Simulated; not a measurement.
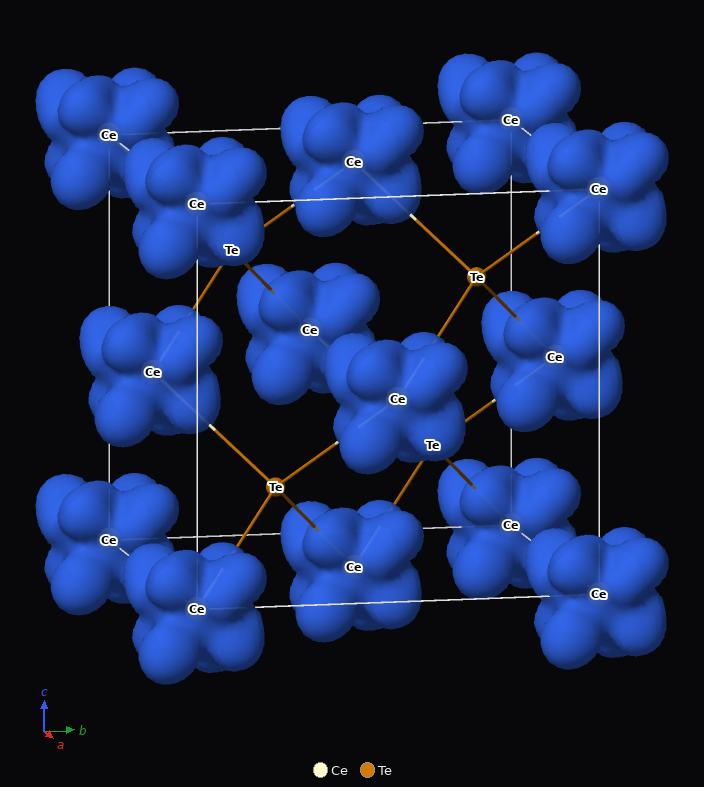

*CeTe. Isosurface of the spin density (up minus down) at +0.03 e/Å³ (blue), seen slightly off an axis. Sticks mark near contacts.*

Space group F-43m; started from the zincblende prototype, which need not be the ambient phase; the SCF solution may not be the lowest one; no Hubbard U on the f states and no spin–orbit coupling; spin-polarised.

Method: DFT r2SCAN, scalar-relativistic, plane waves, PAW.

The density is the valence pseudo-density of a PAW calculation; it isn't the true density close to the nuclei.

### Where is the spin, and how is it ordered?

The spin density sits on Ce: +1.5 μB (×4) in one cell of 8 atoms: parallel moments, as they must be, since the calculation's own cell holds one magnetic site. The cell of the calculation (2 atoms) carries 2.0 μB of net spin moment.

Cost: the run behind this (2 atoms in its input, 3 SCF iterations) took 72 s of wall time on 2 threads of Arm Neoverse V1, with a peak memory of 0.86 GiB. The host was shared with other jobs. The program was a development build.
